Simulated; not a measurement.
**LiTaO₂: density, localisation and related maps**

```yaml
crystal:
  lattice:
    - [2.84106, 0.00000, 0.00000]
    - [-1.42053, 2.46043, 0.00000]
    - [0.00000, 0.00000, 16.07081]
  atoms:
    - { symbol: Li, position: [0.00000, 0.00000, 0.00000] }
    - { symbol: Li, position: [0.66667, 0.33333, 0.33333] }
    - { symbol: Li, position: [0.33333, 0.66667, 0.66667] }
    - { symbol: Ta, position: [0.33333, 0.66667, 0.16667] }
    - { symbol: Ta, position: [0.00000, 0.00000, 0.50000] }
    - { symbol: Ta, position: [0.66667, 0.33333, 0.83333] }
    - { symbol: O, position: [0.00000, 0.00000, 0.25364] }
    - { symbol: O, position: [0.66667, 0.33333, 0.58697] }
    - { symbol: O, position: [0.33333, 0.66667, 0.92030] }
    - { symbol: O, position: [0.66667, 0.33333, 0.07970] }
    - { symbol: O, position: [0.33333, 0.66667, 0.41303] }
    - { symbol: O, position: [0.00000, 0.00000, 0.74636] }
```

Space group R-3m; started from the layered alpha-NaFeO2 prototype, which need not be the ambient phase.

All numbers below come from DFT PBEsol, scalar-relativistic, plane waves, PAW.

The density is the valence pseudo-density of a PAW calculation; it isn't the true density close to the nuclei.

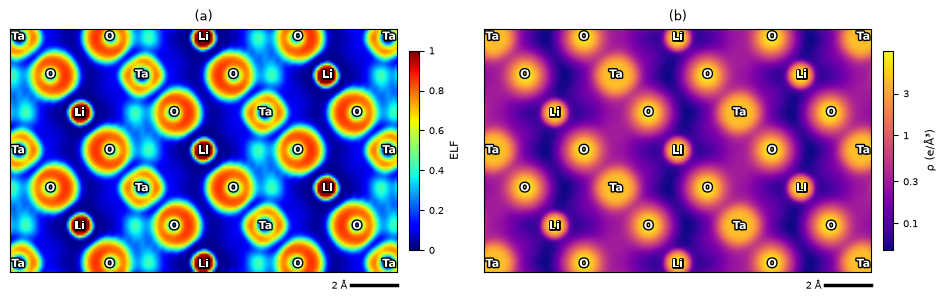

Figure 1. (a) ELF; (b) valence charge density (pseudo) on the (110) plane of the conventional cell.

Q: What do the fields say about this system?

A: The plane passes through Li, Ta and O nuclei.
Li–O (2.08 Å): the density is about 0.26 e/Å³ at the midpoint; the ELF peaks at about 0.85 in the valence shell of O, 0.6 Å from its nucleus, and is about 0.45 at the midpoint.
Ta–O (2.15 Å): ρ is about 0.57 e/Å³ halfway; the ELF peaks at about 0.80 in the valence shell of O, 0.6 Å from its nucleus, and is about 0.15 at the midpoint; no shared electron pair shows on this line.
Between the atoms the lowest density in this plane is 0.05 e/Å³.
The features right at Li and Ta lie inside the PAW spheres, where the map follows smoothed inner orbitals and isn't to be read closely.

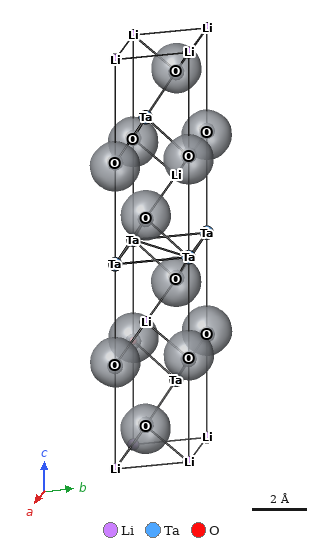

Figure 2. Isosurface of the electron localisation function at 0.6 (grey), seen at an oblique angle. Only the valence region is drawn (cores and ρ < 0.01 e/Å³ removed). Sticks mark near contacts.

Q: What do the ELF domains correspond to?

A: The ELF exceeds this value in six regions wrapped around O (the valence shell of each), counted in one cell of 12 atoms. Regions shared between cells count once.

Q: Does the calculation give a band gap?

A: It has no gap at the Fermi level in this calculation; for some compounds with open d or f shells that is a failure of the functional, or of the magnetic order tried, and not a property.

Timing: a run of the PBEsol cell relaxation behind this (4 atoms in its input) took 2.3 min on one thread of Arm Neoverse V2, with a peak memory of 0.62 GiB. The command was `dft run input.yaml --threads 1 --pin off --max-ram 2560MiB --backend cpu --events-out ev --progress --plain --runs-dir out`. The host was shared, so the time is rough. The program was a development build.
